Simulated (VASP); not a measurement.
# CdTe (I-4m2) in VASP: settings compared, part 2 of 2

VASP 6.6.1. The steps go on from the part before.

**4. Single point, r2SCAN, non-collinear spin, zero start, spin-orbit coupling**

Input file INCAR:

```
ALGO = Normal
EDIFF = 1E-7
ENCUT = 520
GGA_COMPAT = False
ISIF = 2
ISMEAR = 0
LASPH = True
LCHARG = True
LMIXTAU = True
LNONCOLLINEAR = True
LORBIT = 11
LREAL = False
LSORBIT = True
LVHAR = True
LWAVE = False
MAGMOM = 0 0 0 0 0 0
METAGGA = R2SCAN
NELM = 60
PREC = Accurate
SIGMA = 0.02
```

Input file KPOINTS:

```
k-points
0
Gamma
  8 8 8
```

Input file POSCAR:

```
CdTe
1.0
    0.0000000000      3.2323987500      3.2567025000
    3.2323987500      0.0000000000      3.2567025000
    3.2323987500      3.2323987500      0.0000000000
Cd Te
1 1
Direct
    0.0000000000      0.0000000000      0.0000000000
    0.2500000000      0.2500000000      0.2500000000
```

Potentials or basis: VASP PAW PBE potentials, release 64 (Cd, Te).

Command:

```
cat potpaw_PBE.64/Cd/POTCAR potpaw_PBE.64/Te/POTCAR > POTCAR
mpirun -np 1 vasp_ncl > vasp.out
```

OUTCAR:

```text
EDIFF = 1E-7
   ENCUT = 520
   ISIF = 2
   ISMEAR = 0
   LASPH = True
   LNONCOLLINEAR = True
   LORBIT = 11
   LREAL = False
   LSORBIT = True
   METAGGA = R2SCAN
   NELM = 60
   PREC = Accurate

 ion  position               nearest neighbor table
   1  0.000  0.000  0.000-   2 2.81   2 2.81   2 2.81   2 2.81
   2  0.250  0.250  0.250-   1 2.81   1 2.81   1 2.81   1 2.81

  LATTYP: Found a body centered tetragonal cell.
 ALAT       =     4.5713021512
 C/A-ratio  =     1.4248467471

  Lattice vectors:

 A1 = (  -3.2323987500,   0.0000000000,   3.2567025000)
 A2 = (   3.2323987500,   0.0000000000,   3.2567025000)
 A3 = (   0.0000000000,   3.2323987500,  -3.2567025000)

Analysis of symmetry for initial positions (statically):
=====================================================================
 Subroutine PRICEL returns:
 Original cell was already a primitive cell.

 Routine SETGRP: Setting up the symmetry group for a
 body centered tetragonal supercell.

 Subroutine GETGRP returns: Found  8 space group operations
 (whereof  8 operations were pure point group operations)
 out of a pool of 16 trial point group operations.

The static configuration has the point symmetry D_2d.

Analysis of symmetry for dynamics (positions and initial velocities):
=====================================================================
 Subroutine PRICEL returns:
 Original cell was already a primitive cell.

 Routine SETGRP: Setting up the symmetry group for a
 body centered tetragonal supercell.

 Subroutine GETGRP returns: Found  8 space group operations
 (whereof  8 operations were pure point group operations)
 out of a pool of 16 trial point group operations.

The dynamic configuration has the point symmetry D_2d.

Analysis of structural, dynamic, and magnetic symmetry:
=====================================================================
[... 890 lines left out ...]
      1.61620      1.61620      1.62835        -0.000000     -0.000000      0.000000
 -----------------------------------------------------------------------------------
    total drift:                                0.000000      0.000000      0.000000

  FREE ENERGIE OF THE ION-ELECTRON SYSTEM (eV)
  ---------------------------------------------------
  free  energy   TOTEN  =       -46.7496111089 eV

  energy  without entropy=      -46.7496111089  energy(sigma->0) =      -46.74961111

 Spin-Orbit-Coupling matrix elements

 Ion:    1  E_soc:     -0.0582509
 l=   1
     0.0000000    -0.0029050    -0.0029050
    -0.0029050     0.0000000    -0.0029050
    -0.0029050    -0.0029050     0.0000000
 l=   2
     0.0000000    -0.0013763     0.0000000    -0.0013763    -0.0054273
    -0.0013763     0.0000000    -0.0040706    -0.0013763    -0.0013565
     0.0000000    -0.0040706     0.0000000    -0.0040706     0.0000000
    -0.0013763    -0.0013763    -0.0040706     0.0000000    -0.0013565
    -0.0054273    -0.0013565     0.0000000    -0.0013565     0.0000000
 l=   3
     0.0000000     0.0000000     0.0000000     0.0000000     0.0000000     0.0000000     0.0000000
     0.0000000     0.0000000     0.0000000     0.0000000     0.0000000     0.0000000     0.0000000
     0.0000000     0.0000000     0.0000000     0.0000000     0.0000000     0.0000000     0.0000000
     0.0000000     0.0000000     0.0000000     0.0000000     0.0000000     0.0000000     0.0000000
     0.0000000     0.0000000     0.0000000     0.0000000     0.0000000     0.0000000     0.0000000
     0.0000000     0.0000000     0.0000000     0.0000000     0.0000000     0.0000000     0.0000000
     0.0000000     0.0000000     0.0000000     0.0000000     0.0000000     0.0000000     0.0000000

 Ion:    2  E_soc:     -0.1794748
 l=   1
     0.0000000    -0.0298251    -0.0298702
    -0.0298251     0.0000000    -0.0298251
    -0.0298702    -0.0298251     0.0000000
 l=   2
     0.0000000    -0.0000294     0.0000000    -0.0000294    -0.0000429
    -0.0000294     0.0000000    -0.0000322    -0.0000296    -0.0000106
     0.0000000    -0.0000322     0.0000000    -0.0000322     0.0000000
    -0.0000294    -0.0000296    -0.0000322     0.0000000    -0.0000106
    -0.0000429    -0.0000106     0.0000000    -0.0000106     0.0000000
 l=   3
     0.0000000     0.0000000     0.0000000     0.0000000     0.0000000     0.0000000     0.0000000
     0.0000000     0.0000000     0.0000000     0.0000000     0.0000000     0.0000000     0.0000000
     0.0000000     0.0000000     0.0000000     0.0000000     0.0000000     0.0000000     0.0000000
     0.0000000     0.0000000     0.0000000     0.0000000     0.0000000     0.0000000     0.0000000
     0.0000000     0.0000000     0.0000000     0.0000000     0.0000000     0.0000000     0.0000000
     0.0000000     0.0000000     0.0000000     0.0000000     0.0000000     0.0000000     0.0000000
     0.0000000     0.0000000     0.0000000     0.0000000     0.0000000     0.0000000     0.0000000

 total charge

# of ion       s       p       d       tot
------------------------------------------
    1        0.452   0.314   9.547  10.313
    2        1.351   2.110   0.021   3.483
--------------------------------------------------
tot          1.803   2.424   9.568  13.796

 magnetization (x)

# of ion       s       p       d       tot
------------------------------------------
    1        0.000  -0.000  -0.000  -0.000
    2        0.000   0.000  -0.000  -0.000
--------------------------------------------------
tot          0.000  -0.000  -0.000  -0.000

 magnetization (y)

# of ion       s       p       d       tot
------------------------------------------
    1        0.000   0.000   0.000   0.000
    2        0.000   0.000   0.000   0.000
--------------------------------------------------
tot          0.000   0.000   0.000   0.000

 magnetization (z)

# of ion       s       p       d       tot
------------------------------------------
    1        0.000   0.000   0.000   0.000
    2        0.000  -0.000  -0.000  -0.000
--------------------------------------------------
tot          0.000   0.000  -0.000   0.000
```

OSZICAR:

```text
N       E                     dE             d eps       ncg     rms          rms(c)
DAV:   1     0.685269910133E+02    0.68527E+02   -0.82991E+03  4524   0.123E+03
DAV:   2    -0.457321630777E+02   -0.11426E+03   -0.11052E+03  4876   0.297E+02
DAV:   3    -0.512573121807E+02   -0.55251E+01   -0.54943E+01  5354   0.668E+01
[... 11 lines left out ...]
DAV:  15    -0.467494457110E+02   -0.36113E-03   -0.12569E-04  4564   0.105E-01    0.243E-02
DAV:  16    -0.467495742995E+02   -0.12859E-03   -0.51488E-05  4692   0.625E-02    0.146E-02
DAV:  17    -0.467496104245E+02   -0.36125E-04   -0.22619E-05  4554   0.492E-02    0.353E-03
DAV:  18    -0.467496110730E+02   -0.64848E-06   -0.24710E-06  4940   0.161E-02    0.198E-03
DAV:  19    -0.467496111089E+02   -0.35856E-07   -0.11912E-07  4036   0.361E-03
   1 F= -.46749611E+02 E0= -.46749611E+02  d E =-.169341E-23  mag=    -0.0000     0.0000    -0.0000
```

stdout:

```text
POSCAR found type information on POSCAR CdTe
 POSCAR found :  2 types and       2 ions
 scaLAPACK will be used
 -----------------------------------------------------------------------------
|                                                                             |
|                                                                             |
|     You enforced a specific xc type in the INCAR file but a different       |
|     I HOPE YOU KNOW WHAT YOU ARE DOING!                                     |
|                                                                             |
 -----------------------------------------------------------------------------

 LDA part: xc-table for (None), standard interpolation
 POSCAR, INCAR and KPOINTS ok, starting setup
 FFT: planning ... GRIDC
 FFT: planning ... GRID_SOFT
 FFT: planning ... GRID
 WAVECAR not read
 entering main loop
```

It took 18 min on 1 thread of Intel Xeon 6975P-C (Granite Rapids), shared host; peak memory 0.61 GiB.

Results:

```
Free energy                                           : -46.7496 eV
Pressure                                              : 1.7 GPa
Net moment                                            : 0.00 μB per cell
Valence electrons inside the program's atomic spheres : Cd 10.31; Te 3.48
```

Moments on the atoms (μB; x, y, z):
```
Cd  0.00 0.00 0.00
Te  0.00 0.00 0.00
```

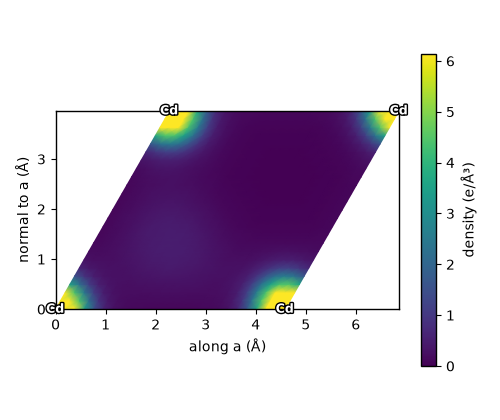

Electron density as the program wrote it (valence pseudo-density with compensation charges) in the ac plane at y = 0.000 (fractional), which holds Cd.

Caveat: the PAW data sets were made with another functional, which shifts forces and pressure a little.

**5. Summary**

```tsv
level	potentials or basis	further INCAR settings	pressure (GPa)	moment (μB)
LDA	VASP PAW LDA potentials, release 64 (Cd, Te)	ALGO = Fast; EDIFF = 1e-07	-1.2	0.00
PBE	VASP PAW PBE potentials, release 64 (Cd, Te)	ALGO = Fast; EDIFF = 1e-07	2.7	0.00
r2SCAN	VASP PAW PBE potentials, release 64 (Cd, Te)	ALGO = Normal; EDIFF = 1e-07	1.7	0.00
```

Alike in all rows: task single point; spin non-collinear, zero start, SOC; cell as given; k mesh 8 × 8 × 8; cutoff (eV) 520; smearing gaussian 0.02 eV.

Caveats: the PAW data sets were made with another functional, which shifts forces and pressure a little (some runs).

Total energies depend on the potentials used, so only differences within one code and one set of settings carry meaning.
